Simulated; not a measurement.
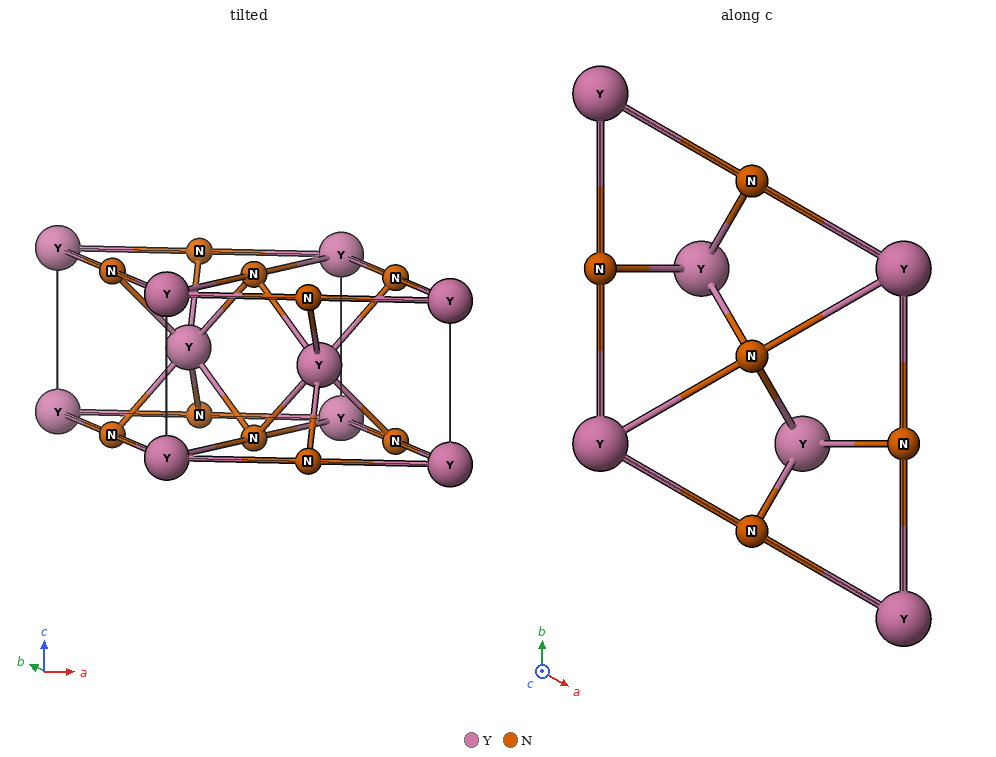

Structure drawing (ball-and-stick), viewed slightly off an axis and along the c axis. The lines enclose the conventional unit cell; boundary atoms appear with their images. Cell: a = 5.77 Å, b = 5.77 Å, c = 3.36 Å, α = 90.00°, β = 90.00°, γ = 120.00°.

Its origin is a structure type filled with these elements by a generator (whether the compound takes this form wasn't checked). Earlier steps of the study may have refined or changed the cell and positions. A calculation with the program used it as input.

> Notes on the structure:

The formula is YN. It belongs to space group P6/mmm (No. 191) and has a primitive hexagonal lattice. With Z = 3, the cell contains 3 Y, 3 N. Y bonds to six N at about 2.4 to 2.9 Å. The N atoms are each bonded to six Y in a distorted octahedral arrangement at about 2.4 to 2.9 Å. The bonds build a three-dimensional framework.

The calculation used an electronic-structure code, DFT PBE, scalar-relativistic, plane waves, PAW, with an energy cutoff of 420 eV, k-point mesh 6×6×12, Gaussian smearing of 0.1 eV, no spin polarisation.

> Classify it as metallic or gapped, with the value.

No gap: in this calculation bands cross the Fermi level.

> What are the atomic charges by Bader's partition?

Y +1.25 to +1.84 e; N -1.65 e.

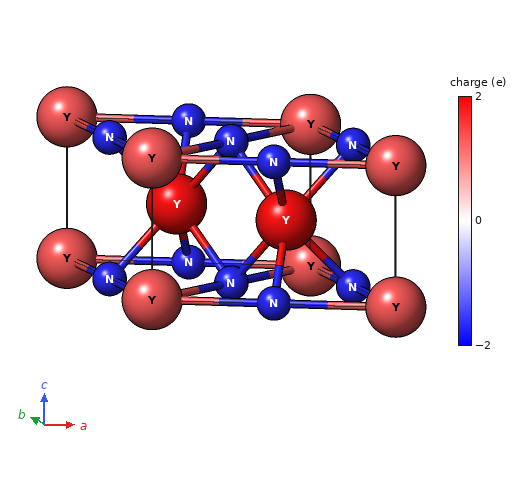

The atoms coloured by those charges. The run's cell of 6 atoms is drawn.

> Is the structure in equilibrium?

Yes. All forces vanish to within 0.01 eV/Å. The pressure is 0.0 GPa, close to zero.

The PBE single point behind this (6 atoms in its input) took 57 s (wall time) on one thread of Arm Neoverse V1, with a peak memory of 0.51 GiB. Command: `dft run input.yaml --threads 1 --pin off --max-ram 2048MiB --backend cpu --events-out ev --progress --plain --runs-dir out`. The host was shared, so the time is rough. The program was a development build.
